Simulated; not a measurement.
# Run report: In₂SbAs, geometry relaxation

In₂SbAs (4 atoms in the cell), computed with DFT PBE, scalar-relativistic, plane waves, PAW.

The structure was made by a generator, so it may or may not be a known phase. The run did not end well.

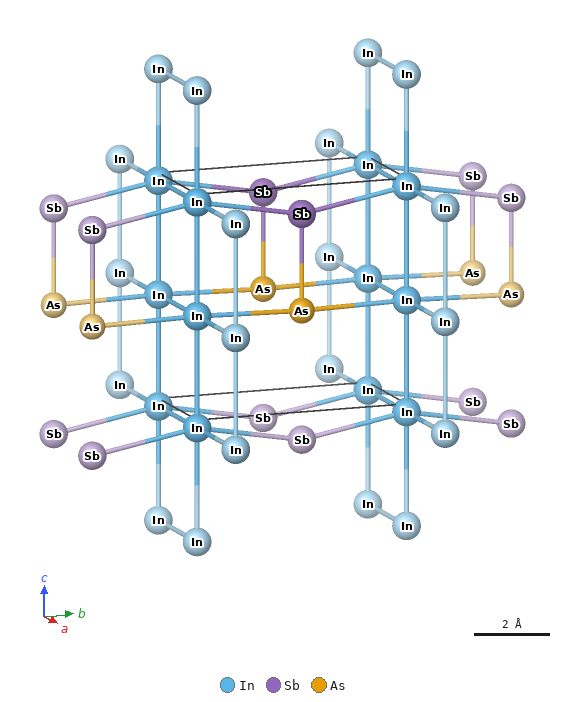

**Figure 1.** The structure as given in the input (ball-and-stick view of the cell of the calculation, seen slightly off an axis; neighbours outside the cell are drawn fainter). An atom can appear more than once, as a periodic image.

The input
```yaml
crystal:
  lattice:
    - [3.0037744276, 0.0, 0.0]
    - [0.0, 6.0311032654, 0.0]
    - [0.0, 0.0, 6.2291621063]
  atoms:
    - { symbol: In, position: [0.0, 0.0, -0.0358228398] }
    - { symbol: In, position: [0.0, 0.0, 0.4596665055] }
    - { symbol: Sb, position: [0.0, 0.5, 0.8771767791] }
    - { symbol: As, position: [0.0, 0.5, 0.4489795551] }
basis:
  ecutwfc: 420
kpoints:
  mp_grid: { grid: [16, 8, 8] }
hamiltonian:
  xc: pbe
scf:
  occupations: { method: gaussian, width: 0.1 }
output:
  forces: true
  stress: true
  eigenvalues: true
  write_density: true
  write_potential: true
  elf: true
  volumetric_format: npy
relax:
  adjacent_minimum: "off"
  f_tol: 0.01
  max_steps: 80
  cell: { stress_tol: 0.05 }
```

Command:
```bash
dft run input.yaml --threads 1 --pin off --max-ram 2560MiB --backend cpu --events-out ev --progress --plain --runs-dir out
```

The program's output
```
Engine: dft, x86_64-unknown-linux-gnu
Pseudopotentials: kind: paw
Pseudopotential: In, paw, valence charge 13, recommended cutoff 420 eV (normal), In.paw
Pseudopotential: Sb, paw, valence charge 15, recommended cutoff 420 eV (normal), Sb.paw
Pseudopotential: As, paw, valence charge 15, recommended cutoff 420 eV (normal), As.paw
Functional definition: PBE
  parameter kappa = 0.804
  parameter beta = 0.06672455060314922
  exchange = pbe_x(kappa = kappa, mu = beta*pi^2/3)
  correlation = pbe_c(beta = beta)
Crystal: 4 atoms, lattice volume = 112.848 Å³
Basis set: ecut = 420 eV, 2211 PW (Γ), exchange–correlation on 48×90×90 points (8 copies of the dense FFT grid, shifted against one another)
Bands: 34, of which v1, the nominal top of the filled ones, is band 28 counted from 1 (27 counted from 0)
Symmetry: 4 space group operations
Space group: Pmm2 (ITA 25), of the structure as read, at distance tolerance 4.8e-5 Å
k-points: 225 of 1024 (time reversal used)
Non-local potential: In, projectors of the file, l = 0: 2, l = 1: 2, l = 2: 2, l = 3: 2
Non-local potential: Sb, projectors of the file, l = 0: 2, l = 1: 2, l = 2: 2, l = 3: 2
Non-local potential: As, projectors of the file, l = 0: 2, l = 1: 2, l = 2: 3, l = 3: 1
PAW form: soft (Blöchl's): semilocal exchange-correlation on the pseudo side does not see the compensation charge
PAW one-centre angular grid: In, 590 points (default); XC on 64 Gauss nodes
PAW one-centre angular grid: Sb, 590 points (default); XC on 64 Gauss nodes
PAW one-centre angular grid: As, 590 points (default); XC on 64 Gauss nodes
Initial density: superposition of atomic densities (neutral atoms: chi_scale 0, normalization atom), corrected by the library's trained network
Initial wavefunctions: pseudopotential atomic-orbital guess
Functional: x = pbe(κ = 0.804, μ = 0.2195149727645171), c = pbe(β = 0.06672455060314922)
SCF iter   1: F=—  HF=-22535.926769 eV  |F-HF|=—  |Δ(HF+E_count)|=         —  Δρ=1.19e-3  dr2=3.53e-3  ethr=1.77e-3  ⟨swp⟩=7.4  Hψ=32843  notcnv=0
preconditioner: auto → Kerker (q_TF=auto, 2.428 Å⁻¹)  [metal: Δε(μ)=0.001 eV  Ē_g=13.095 eV  σ=0.100 eV  W_gap=0.01  n_scr=30 (ndim 8)  ℏωp=21.0 eV  f_vac=0.009  D(μ)=1.65/eV (n_scr^D=8)]
SCF iter   2: F=—  HF=-22535.923698 eV  |F-HF|=—  |Δ(HF+E_count)|=   3.07e-3  Δρ=8.67e-4  dr2=1.71e-3  ethr=6.30e-6  ⟨swp⟩=2.0  Hψ=14936  notcnv=0
SCF iter   3: F=—  HF=-22535.923678 eV  |F-HF|=—  |Δ(HF+E_count)|=   1.99e-5  Δρ=4.87e-4  dr2=2.77e-4  ethr=3.05e-6  ⟨swp⟩=2.3  Hψ=13055  notcnv=0
SCF iter   4: F=—  HF=-22535.923593 eV  |F-HF|=—  |Δ(HF+E_count)|=   8.53e-5  Δρ=2.89e-4  dr2=7.17e-5  ethr=4.96e-7  ⟨swp⟩=2.0  Hψ=13641  notcnv=0
SCF iter   5: F=—  HF=-22535.923570 eV  |F-HF|=—  |Δ(HF+E_count)|=   2.28e-5  Δρ=7.30e-5  dr2=9.73e-6  ethr=1.28e-7  ⟨swp⟩=2.9  Hψ=15933  notcnv=0
SCF iter   6: F=—  HF=-22535.923568 eV  |F-HF|=—  |Δ(HF+E_count)|=   2.27e-6  Δρ=3.89e-5  dr2=2.65e-6  ethr=1.74e-8  ⟨swp⟩=2.0  Hψ=13710  notcnv=0
SCF iter   7: F=—  HF=-22535.923568 eV  |F-HF|=—  |Δ(HF+E_count)|=   3.06e-9  Δρ=2.00e-5  dr2=4.58e-7  ethr=4.73e-9  ⟨swp⟩=2.1  Hψ=9805  notcnv=0
SCF iter   8: F=-22535.923567 eV  HF=-22535.923567 eV  |F-HF|=5.67e-9  |Δ(HF+E_count)|=   1.00e-7  Δρ=2.55e-6  dr2=2.18e-8  ethr=1.79e-10  ⟨swp⟩=10.5  Hψ=56416  notcnv=0
SCF 1 converged in 8 iterations: F = -22535.923567 eV  dr2 = 2.18e-8
  greatest PAW one-centre occupation: 0.999 electrons in one spin orbital (limit 2), on the As atom at site 3 (counted from 0), in its partial waves of l = 2
relax step   1: F+E_penalty+E_count = -22535.92356740 eV  Δ(F+E_penalty+E_count) = +0.000e0 eV  max|allowed force component| = 5.847e-3 eV/Å  Δτ_max = 0.0000 Å  P = +0.003 GPa  Ω = 112.848 Å³  (8 SCF iters, dr2 threshold 1.00e-7 eV, accepted)
```

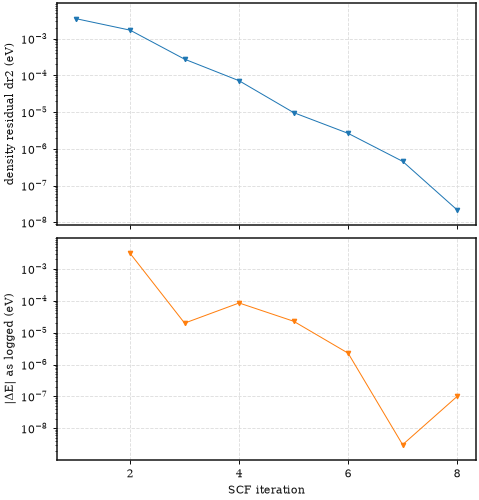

**Figure 2.** Convergence of the self-consistent field: density residual dr2 and size of the energy change against the SCF iteration. The run ended after 8 iterations.

```
Initial density: handed on by an earlier stage of this run
Initial wavefunctions: pseudopotential atomic-orbital guess (no wavefunctions were taken with the density)
```

Outcome

| quantity | value |
| --- | --- |
| outcome | stopped at the time limit |
| space group (tolerance 0.01 Å) | Pmm2 (25) |
| hardware | 1 thread of Intel Xeon @ 2.50GHz (Skylake/Cascade Lake), 189 GiB of memory available, shared host |
| wall time | 3.7 min |
| peak memory | 0.89 GiB |

The run was cut off by its time limit, so the output is incomplete.
